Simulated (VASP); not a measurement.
Consider Se.

```
Se
1.0
     2.85535    0.00000    0.00000
     0.00000    2.85535    0.00000
     0.00000    0.00000    2.85535
Se
1
Direct
  0.00000 0.00000 0.00000
```

Space group Pm-3m; a generated structure, not necessarily the stable one; a base cell at its own volume.

Method: VASP 6.6.1, Kohn-Sham DFT of a periodic cell, RPBE, VASP PAW PBE potentials, recommended.

Question: What can the converged valence pseudo-density and electron localisation function tell about the bonding?

Answer: Se–Se (2.86 Å): the density is about 0.29 e/Å³ at the midpoint; the ELF is about 0.45 at the midpoint.

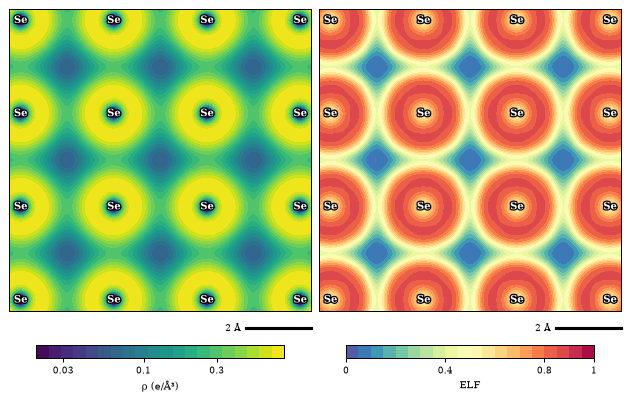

Computed valence pseudo-density and electron localisation function on the (001) plane of the conventional cell, in this order. 

The RPBE single point behind this took 9.1 s of wall time on one MPI rank of Intel Xeon Platinum 8259CL (Skylake/Cascade Lake). Launch command: `mpirun -np 1 vasp_std > vasp.out`. The host was shared, so the time is rough.
